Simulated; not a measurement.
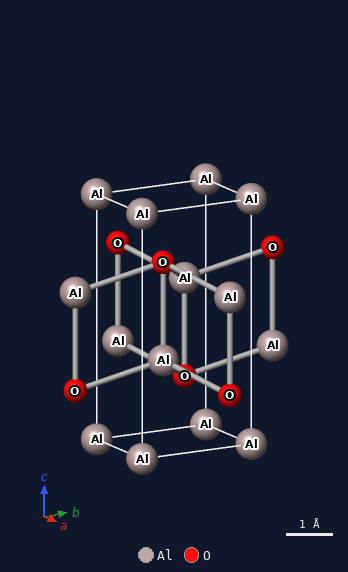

This is the input geometry for a relaxation of solid Al3O2 (built on the A-type sesquioxide_164 type) (coarse preliminary run). The picture is a ball-and-stick view of the cell of the calculation, seen slightly off an axis.

Case: anti-A-type sesquioxide type (P-3m1, No. 164).

Level of theory: DFT r2SCAN, scalar-relativistic, plane waves, PAW.

The input:
```yaml
crystal:
  lattice:
    - [3.5219054471, 0.0, 0.0]
    - [-1.7609527235, 3.0500595869, 0.0]
    - [0.0, 0.0, 5.4795127895]
  atoms:
    - { symbol: Al, position: [0.0, 0.0, 0.0] }
    - { symbol: Al, position: [0.3333333333, 0.6666666667, 0.645] }
    - { symbol: Al, position: [0.6666666667, 0.3333333333, 0.355] }
    - { symbol: O, position: [0.3333333333, 0.6666666667, 0.245] }
    - { symbol: O, position: [0.6666666667, 0.3333333333, 0.755] }
basis:
  ecutwfc: 500
kpoints:
  mp_grid: { grid: [6, 6, 4] }
hamiltonian:
  xc: r2scan
scf:
  occupations: { method: gaussian, width: 0.1 }
  lower_state_search: "off"
output:
  forces: true
  stress: true
  eigenvalues: true
relax:
  adjacent_minimum: "off"
  f_tol: 0.04
  max_steps: 70
  cell: { stress_tol: 0.4 }
```

Launched with:
```bash
dft run input.yaml --threads 1 --pin off --max-ram 2560MiB --backend cpu --events-out ev --progress --plain --runs-dir out
```

> Predict the outcome.

The energy falls by 1773 meV per atom in 19 accepted moves (23 points after the start). Largest force component: 0.95 eV/Å at the start, 0.0068 eV/Å at the end. The pressure goes from 15.10 to 0.14 GPa. The line search rejected the trial steps at points 13, 21 of the run, counted from 0. At 2 points the geometry stayed and the basis and grid were re-selected for the new cell (energy shift of 68.0 meV per atom at most each time). The largest moves relative to the cell, 0.89 Å, are those of O4 and O5. O5 goes along −c. Largest moves by element: O 0.89 Å, Al 0.74 Å. Cell: a = b 3.522 → 2.904 Å (−17.5 %), c 5.480 → 8.674 Å (+58.3 %). Volume +7.6 %. Near-neighbour distances that change, for instance: Al2–O4 2.192 → 3.323 Å, Al2–O5 2.121 → 1.809 Å. Near contacts open: Al2–O4 (2.19 → 3.32 Å), Al3–O5 (2.19 → 3.32 Å). Among the angles between lasting bonds that change: O4–Al3–O4 112.3° → 106.8°, Al3–O4–Al3 112.3° → 106.8°. The space group stays P-3m1 (No. 164).

Step by step:

```
step  E − E(0), meV/atom  largest force component, eV/Å  pressure, GPa  volume, Å³/atom                      note
   0                0.00                         0.9464          15.10           11.772                          
   1             -131.12                         1.8961           5.12           12.593                          
   2             -310.30                         3.1978          -1.55           13.380                          
   3             -635.15                         4.4718          -9.71           14.394                          
   4             -932.89                         2.9289         -18.04           15.443                          
   5            -1157.44                         2.1839         -18.34           15.057                          
   6            -1404.52                         0.6361         -14.24           13.981                          
   7            -1531.95                         0.3747          -8.04           12.923                          
   8            -1588.52                         0.9799           3.72           11.706                          
   9            -1601.26                         1.7067           5.10           11.320                          
  10            -1632.40                         0.8286           3.80           11.413                          
  11            -1649.39                         0.3414           1.21           11.580                          
  12            -1652.52                         0.0657           2.02           11.530                          
  13            -1651.81                         0.3816          -0.67           11.780                  rejected
  14            -1654.54                         0.0136           0.22           11.656                          
  15            -1654.59                         0.0008           0.00           11.675                          
  16            -1722.63                         0.0575           4.79           11.675  same geometry, new basis
  17            -1744.82                         0.0710           3.18           11.872                          
  18            -1763.08                         0.1251           2.00           12.111                          
  19            -1771.30                         0.0545           0.36           12.467                          
  20            -1772.73                         0.0769          -0.19           12.652                          
  21            -1772.61                         0.1686           0.55           12.707                  rejected
  22            -1772.89                         0.0072           0.08           12.672                          
  23            -1773.37                         0.0068           0.14           12.672  same geometry, new basis
```

The structure at the end:

```
CELL_PARAMETERS angstrom
2.90417 0.00000 0.00000
-1.45209 2.51509 0.00000
0.00000 0.00000 8.67416
ATOMIC_POSITIONS crystal
Al 0.00000 0.00000 0.00000
Al 0.33333 0.66667 0.73068
Al 0.66667 0.33333 0.26932
O 0.33333 0.66667 0.34756
O 0.66667 0.33333 0.65244
```

The end point in the same view:

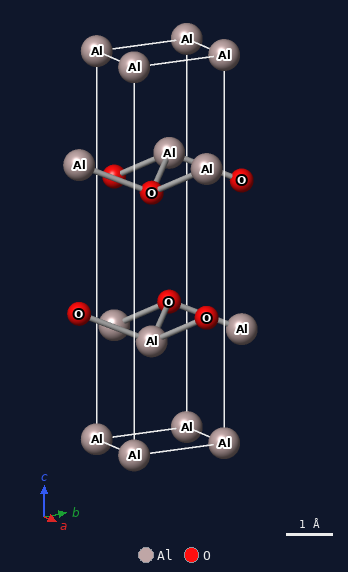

The r2SCAN cell relaxation behind this (5 atoms in its input) took 2 min (wall time) on one thread of Arm Neoverse V2, with a peak memory of 0.47 GiB. The host was shared, and the program was a development build.
